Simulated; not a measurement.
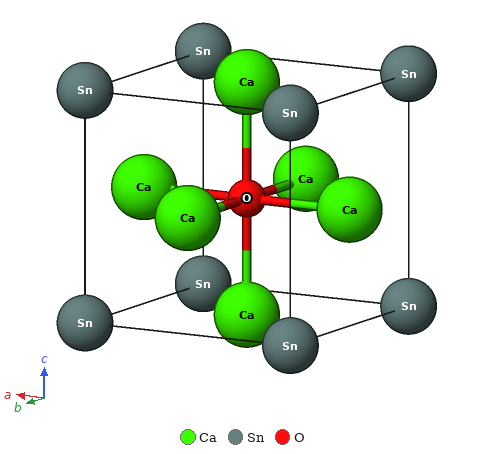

An orthographic ball-and-stick view of the structure, from a general direction. Atoms at the boundary of the conventional unit cell (the box) are drawn once for each face, edge or corner they touch. Cell: a = 4.843 Å, b = 4.843 Å, c = 4.843 Å, α = 90.00°, β = 90.00°, γ = 90.00°.

What can be read from this drawing?

The structure is one of Ca3SnO. The lattice is primitive cubic and the space group Pm-3m (No. 221). The arrangement is known as cubic antiperovskite. The cell comprises 1 formula unit: 3 Ca, 1 Sn, 1 O. Ca is linked to two O in a linear arrangement at about 2.4 Å. Each O is bonded to six Ca in an octahedral arrangement at about 2.4 Å. The bonds build a three-dimensional framework; Sn atoms stand without bonds in the drawing.

The initial geometry was a structure type known for this compound. The cell was then set to another volume. It went into a calculation with the program.

Run time: the PBE single point with spin-orbit coupling behind this (5 atoms in its input) needed 9.2 s of wall time on 4 threads of Arm Neoverse V2, with a peak memory of 0.82 GiB. The host was shared, so the time is rough. The program was a development build.
